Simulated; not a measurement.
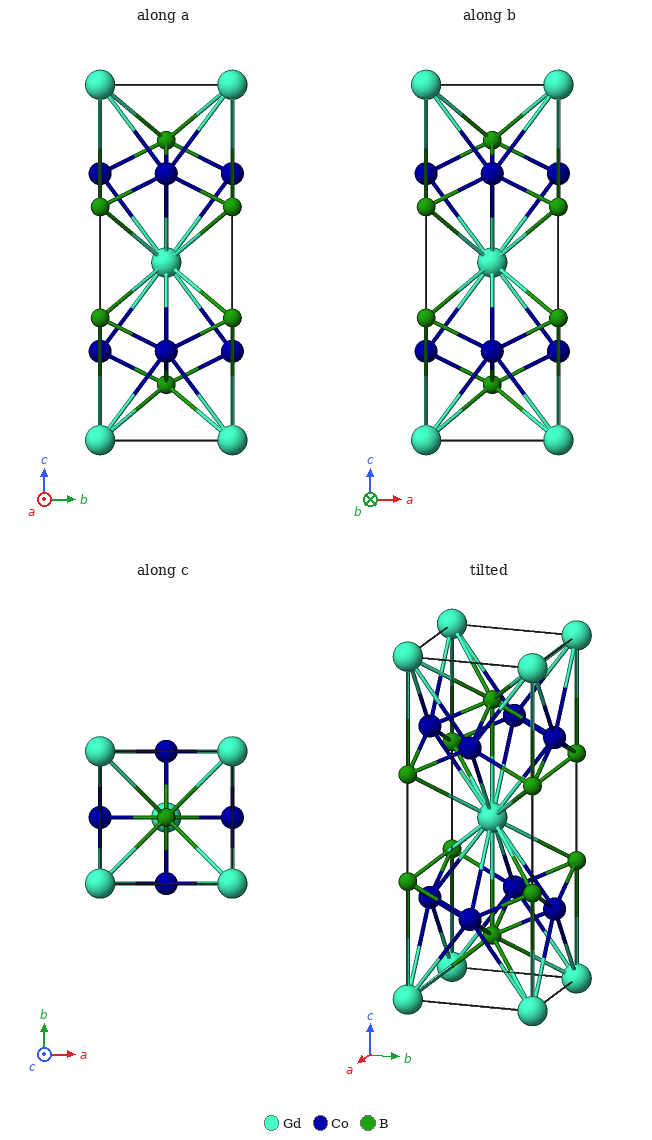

Structure drawing (ball-and-stick), viewed along the a axis, along the b axis, along the c axis and slightly off an axis. The edges of the conventional unit cell are marked.

Lattice parameters: a = 3.5245 Å, b = 3.5245 Å, c = 9.4709 Å, α = 90.000°, β = 90.000°, γ = 90.000°.

**Write down what is shown as a CIF in P1 with every atom of the cell, with free fractional coordinates to two decimals.**

```cif
data_structure
_symmetry_space_group_name_H-M 'P 1'
_symmetry_Int_Tables_number 1
_cell_length_a 3.5245
_cell_length_b 3.5245
_cell_length_c 9.4709
_cell_angle_alpha 90.000
_cell_angle_beta 90.000
_cell_angle_gamma 90.000
_cell_volume 117.65
loop_
_atom_site_label
_atom_site_type_symbol
_atom_site_fract_x
_atom_site_fract_y
_atom_site_fract_z
_atom_site_occupancy
Gd1 Gd 0.00 0.00 0.00 1
Co1 Co 0.00 0.50 0.25 1
Co2 Co 0.50 0.00 0.25 1
B1 B 0.00 0.00 0.34 1
B2 B 0.50 0.50 0.16 1
Gd2 Gd 0.50 0.50 0.50 1
Co3 Co 0.50 0.00 0.75 1
Co4 Co 0.00 0.50 0.75 1
B3 B 0.50 0.50 0.84 1
B4 B 0.00 0.00 0.66 1
```

It goes back to a structure type known for this compound. It was relaxed at fixed volume with DFT r2SCAN, scalar-relativistic, plane waves, PAW.

Time and hardware: the r2SCAN fixed-volume relaxation behind this (5 atoms in its input) took 2.6 min of wall time on 4 threads of Arm Neoverse V2, with a peak memory of 1.1 GiB. The command was `dft run input.yaml --threads 4 --pin off --max-ram 8192MiB --backend cpu --events-out ev --progress --plain --runs-dir out`. The host was shared with other jobs. The program was a development build.
